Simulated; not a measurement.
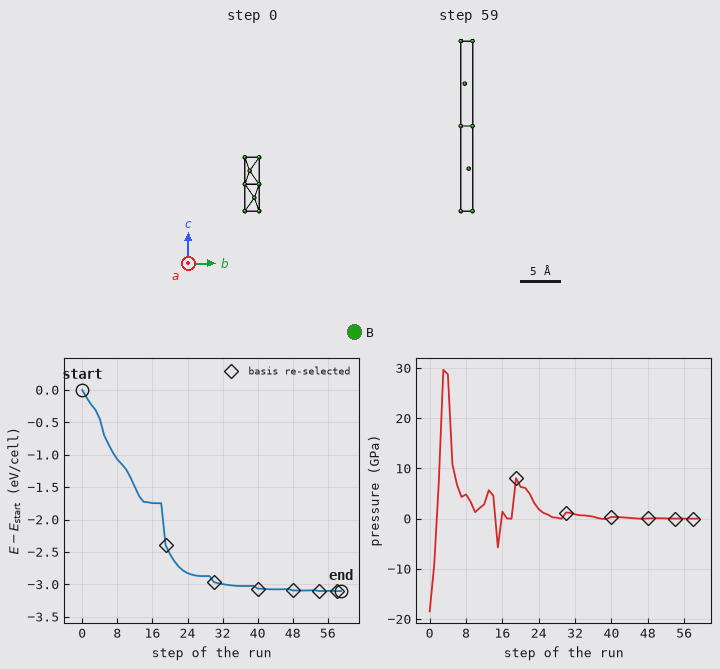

First and last geometry of a relaxation of a crystal of B (a generated structure, set up in P6_3/mmc), with the history of the run. A ball-and-stick model of the cell of the calculation, seen along the a axis.

Phase: dhcp.

Method: DFT, revPBE, plane waves (420 eV) with PAW, scalar-relativistic.

The input:
```yaml
crystal:
  lattice:
    - [2.1005919712, 0.0, 0.0]
    - [-1.0502959856, 1.81916601, 0.0]
    - [0.0, 0.0, 6.8605333778]
  atoms:
    - { symbol: B, position: [0.0, 0.0, 0.0] }
    - { symbol: B, position: [0.0, 0.0, 0.5] }
    - { symbol: B, position: [0.3333333333, 0.6666666667, 0.25] }
    - { symbol: B, position: [0.6666666667, 0.3333333333, 0.75] }
hamiltonian:
  xc: revpbe
  pseudopotentials:
    kind: paw
    paw:
      B: "pseudopotentials/B.paw"
basis:
  ecutwfc: 420
  fft_grid_basis: typed
kpoints:
  mp_grid: { grid: [17, 17, 5], shift: [0, 0, 0] }
magnetization:
  spin_polarized: false
scf:
  occupations: { method: fermi_dirac, width: 0.1 }
relax:
  max_steps: 60
  f_tol: 0.01
  cell: {}
```

Did the run converge, and what did it change?

Answer. The relaxation stopped without meeting its thresholds, so the last structure isn't shown to be converged. No atom moves by more than 0.005 Å relative to the cell. The volume changes by +112.7 %, with a = b 2.101 → 1.723 Å (−18.0 %), c 6.861 → 21.702 Å (+216.3 %). Near-neighbour distances that change, for instance: B1–B3 2.101 → 5.516 Å, B1–B1 2.101 → 1.723 Å. The space group stays P6_3/mmc (No. 194). The energy falls by 3.104 eV per cell of the calculation in 53 accepted moves (59 points after the start). All forces vanish by symmetry, so only the cell relaxes. The pressure goes from −18.44 to 0.01 GPa. The SCF was repeated 6 times at an unchanged geometry on a basis and grid sized afresh for the cell, which shifted the energy by 0.648 eV per cell of the calculation at most.

```json
{"step": "0", "E − E(0), meV/atom": "0.00", "pressure, GPa": "-18.44", "volume, Å³/atom": "6.554", "note": ""}
{"step": "1", "E − E(0), meV/atom": "-29.73", "pressure, GPa": "-9.13", "volume, Å³/atom": "6.259", "note": ""}
{"step": "2", "E − E(0), meV/atom": "-55.66", "pressure, GPa": "7.25", "volume, Å³/atom": "5.880", "note": ""}
{"step": "3", "E − E(0), meV/atom": "-76.35", "pressure, GPa": "29.66", "volume, Å³/atom": "5.545", "note": ""}
{"step": "4", "E − E(0), meV/atom": "-111.66", "pressure, GPa": "28.76", "volume, Å³/atom": "5.612", "note": ""}
{"step": "5", "E − E(0), meV/atom": "-175.44", "pressure, GPa": "10.84", "volume, Å³/atom": "5.978", "note": ""}
{"step": "6", "E − E(0), meV/atom": "-210.06", "pressure, GPa": "6.77", "volume, Å³/atom": "6.147", "note": ""}
{"step": "7", "E − E(0), meV/atom": "-242.17", "pressure, GPa": "4.33", "volume, Å³/atom": "6.303", "note": ""}
{"step": "8", "E − E(0), meV/atom": "-267.82", "pressure, GPa": "4.83", "volume, Å³/atom": "6.396", "note": ""}
{"step": "9", "E − E(0), meV/atom": "-286.28", "pressure, GPa": "3.38", "volume, Å³/atom": "6.539", "note": ""}
{"step": "10", "E − E(0), meV/atom": "-306.44", "pressure, GPa": "1.29", "volume, Å³/atom": "6.685", "note": ""}
{"step": "13", "E − E(0), meV/atom": "-410.52", "pressure, GPa": "5.67", "volume, Å³/atom": "6.851", "note": ""}
{"step": "15", "E − E(0), meV/atom": "-433.47", "pressure, GPa": "-5.73", "volume, Å³/atom": "7.348", "note": ""}
{"step": "18", "E − E(0), meV/atom": "-436.95", "pressure, GPa": "-0.01", "volume, Å³/atom": "7.195", "note": ""}
{"step": "20", "E − E(0), meV/atom": "-633.52", "pressure, GPa": "6.33", "volume, Å³/atom": "7.399", "note": ""}
{"step": "23", "E − E(0), meV/atom": "-696.73", "pressure, GPa": "3.12", "volume, Å³/atom": "8.030", "note": ""}
{"step": "25", "E − E(0), meV/atom": "-712.64", "pressure, GPa": "1.16", "volume, Å³/atom": "8.476", "note": ""}
{"step": "28", "E − E(0), meV/atom": "-718.00", "pressure, GPa": "0.20", "volume, Å³/atom": "9.045", "note": ""}
{"step": "31", "E − E(0), meV/atom": "-745.59", "pressure, GPa": "1.16", "volume, Å³/atom": "9.279", "note": ""}
{"step": "33", "E − E(0), meV/atom": "-751.75", "pressure, GPa": "0.67", "volume, Å³/atom": "9.724", "note": ""}
{"step": "36", "E − E(0), meV/atom": "-756.30", "pressure, GPa": "0.40", "volume, Å³/atom": "10.368", "note": ""}
{"step": "38", "E − E(0), meV/atom": "-755.95", "pressure, GPa": "-0.04", "volume, Å³/atom": "10.737", "note": ""}
{"step": "41", "E − E(0), meV/atom": "-767.39", "pressure, GPa": "0.32", "volume, Å³/atom": "10.948", "note": ""}
{"step": "44", "E − E(0), meV/atom": "-769.23", "pressure, GPa": "0.16", "volume, Å³/atom": "11.604", "note": ""}
{"step": "46", "E − E(0), meV/atom": "-768.68", "pressure, GPa": "0.01", "volume, Å³/atom": "12.040", "note": ""}
{"step": "49", "E − E(0), meV/atom": "-773.63", "pressure, GPa": "0.06", "volume, Å³/atom": "12.299", "note": ""}
{"step": "51", "E − E(0), meV/atom": "-773.67", "pressure, GPa": "0.08", "volume, Å³/atom": "12.727", "note": ""}
{"step": "54", "E − E(0), meV/atom": "-775.50", "pressure, GPa": "0.03", "volume, Å³/atom": "13.084", "note": "same geometry, new basis"}
{"step": "56", "E − E(0), meV/atom": "-775.31", "pressure, GPa": "0.01", "volume, Å³/atom": "13.514", "note": ""}
{"step": "59", "E − E(0), meV/atom": "-775.99", "pressure, GPa": "0.01", "volume, Å³/atom": "13.943", "note": ""}
```

Time and hardware: the revPBE relaxation behind this (4 atoms in its input) lasted 66 s of wall time on 2 threads (processor not recorded). The program was a development build.
